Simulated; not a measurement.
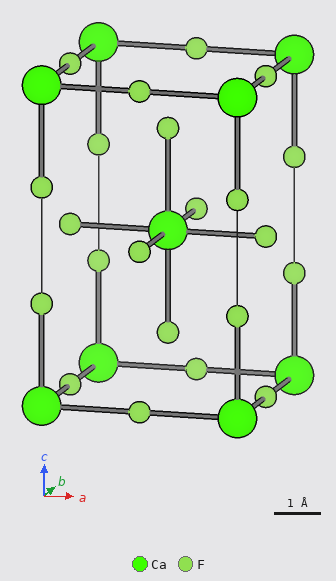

Lattice vibrations of a crystal of CaF$_{4}$ (a generated structure), space group I4/mmm (No. 139), at the zone centre. A ball-and-stick model of the conventional cell (2 times the calculation's cell), seen slightly off an axis. Lengths and directions refer to the drawn axes.

All numbers below come from DFT PBE+D3(BJ), scalar-relativistic, plane waves, PAW. (plane-wave cutoff 420 eV; k-point mesh 12 × 12 × 12; occupations gaussian; smearing width 0.2 eV; collinear spin)

The frequencies depend somewhat on the k-mesh and the smearing.

Q: Which optical modes does it have, at what frequencies, and is it stable there?

A: The calculation's cell holds 5 atoms, so there are 12 optical modes, in 8 levels. The optical modes span B₂u + E_g + 2A₂u + 3E_u + A₁g. Four levels are unstable (imaginary frequency).

| level | symmetry | frequency (cm⁻¹) | activity |
| --- | --- | --- | --- |
| 1 | B₂u | 211i | silent |
| 2 | E_g | 184i | Raman-active |
| 3 | A₂u | 86i | infrared-active |
| 4 | E_u | 52i | infrared-active |
| 5 | E_u | 104 | infrared-active |
| 6 | A₂u | 240 | infrared-active |
| 7 | A₁g | 286 | Raman-active |
| 8 | E_u | 401 | infrared-active |

In this calculation the crystal has no gap, so free carriers would screen its infrared response.

The displacement patterns (one member of each degenerate set), 6 of the levels:

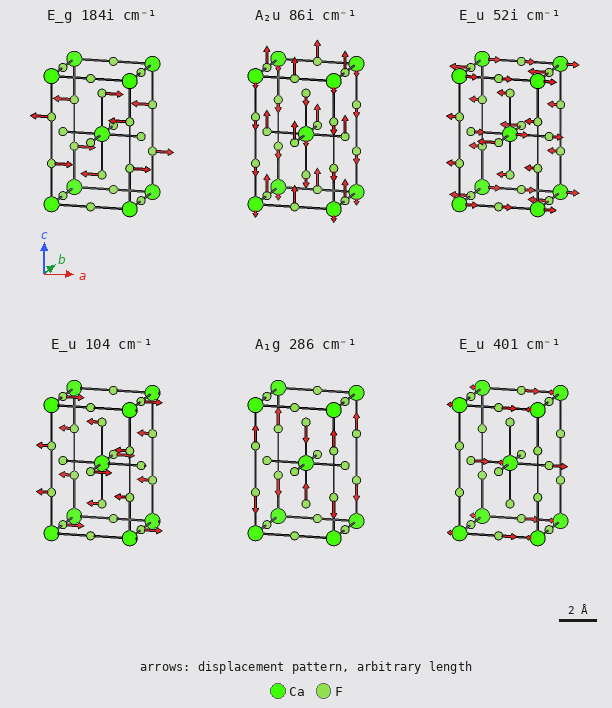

Timing: the PBE+D3(BJ) phonon run behind this took 3.1 min on 2 threads of AMD EPYC 9R45 (Zen 5), with a peak memory of 2.4 GiB. Command: `dft run input.yaml --threads 2 --pin off --max-ram 7168MiB --backend cpu --events-out ev --progress --plain --runs-dir out`. The host was shared, and the program was a development build.
